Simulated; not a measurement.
System: BN, space group F-43m (No. 216) (cell built by us, not taken from a database).

Starting cell:
```yaml
crystal:
  lattice:
    - [0.00000, 1.81233, 1.81233]
    - [1.81233, 0.00000, 1.81233]
    - [1.81233, 1.81233, 0.00000]
  atoms:
    - { symbol: B, position: [0.50000, 0.50000, 0.50000] }
    - { symbol: N, position: [0.25000, 0.25000, 0.25000] }
```

How it was computed, with an electronic-structure code: harmonic phonon frequencies at the irreducible points of a q mesh with atoms at rest in the given cell, q in fractions of the reciprocal cell vectors, no long-range term at q = 0, imaginary frequencies are negative, the first points where there are many; plane waves with PAW datasets. Level: PBE, no spin polarisation.

- wave cutoff: 420 eV
- k mesh: 12×12×12
- occupations: fixed
- pressure: 0 GPa
- phonon method: linear response
- q mesh: 4×4×4

Predict the phonon frequencies at several wave vectors (in fractions of the reciprocal vectors of the given cell).

No frequency is imaginary, so the structure is stable to these displacements at the wave vectors computed. The highest mode among the wave vectors computed lies at 1237.7 cm⁻¹, at (0 0.25 0.25) (at the zone centre itself the field of polar modes is left out).

```
               at  frequency (cm⁻¹)
          (0 0 0)               0.0
          (0 0 0)               0.0
          (0 0 0)               0.0
          (0 0 0)            1026.5
          (0 0 0)            1026.5
          (0 0 0)            1026.5
       (0 0 0.25)             349.2
       (0 0 0.25)             349.2
       (0 0 0.25)             620.1
       (0 0 0.25)             994.4
       (0 0 0.25)             994.4
       (0 0 0.25)            1226.3
       (0 0 -0.5)             482.7
       (0 0 -0.5)             482.7
       (0 0 -0.5)             953.9
       (0 0 -0.5)             965.5
       (0 0 -0.5)             965.5
       (0 0 -0.5)            1122.6
    (0 0.25 0.25)             466.0
    (0 0.25 0.25)             466.0
    (0 0.25 0.25)             641.4
    (0 0.25 0.25)             975.6
    (0 0.25 0.25)             975.6
    (0 0.25 0.25)            1237.7
    (0 0.25 -0.5)             598.3
    (0 0.25 -0.5)             710.3
    (0 0.25 -0.5)             869.7
    (0 0.25 -0.5)             927.3
    (0 0.25 -0.5)             968.8
    (0 0.25 -0.5)            1109.3
   (0 0.25 -0.25)             526.9
   (0 0.25 -0.25)             680.7
   (0 0.25 -0.25)             773.6
   (0 0.25 -0.25)             942.1
   (0 0.25 -0.25)            1002.8
   (0 0.25 -0.25)            1125.7
    (0 -0.5 -0.5)             695.0
    (0 -0.5 -0.5)             695.0
    (0 -0.5 -0.5)             884.4
    (0 -0.5 -0.5)             884.4
    (0 -0.5 -0.5)             996.5
    (0 -0.5 -0.5)            1138.4
(0.25 -0.5 -0.25)             769.5
(0.25 -0.5 -0.25)             800.7
(0.25 -0.5 -0.25)             861.5
(0.25 -0.5 -0.25)             948.0
(0.25 -0.5 -0.25)             962.6
(0.25 -0.5 -0.25)             986.3
```

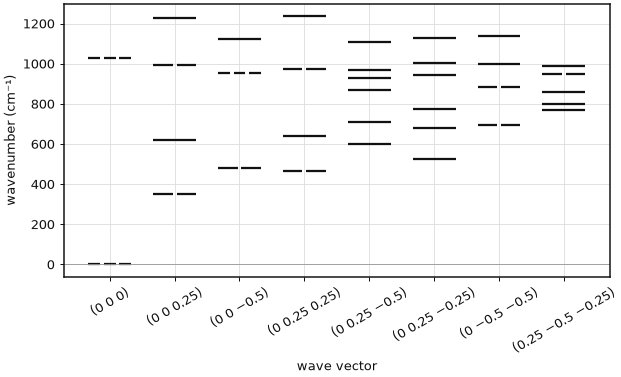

Imaginary frequencies are drawn as negative.

The PBE phonon run behind this needed 67 s on one thread of Intel Xeon 6975P-C (Granite Rapids), with a peak memory of 0.78 GiB. Launch command: `dft run input.yaml --threads 1 --pin off --max-ram 2048MiB --backend cpu --events-out ev --progress --plain --runs-dir out`. The host was shared, so the time is rough. The program was a development build.
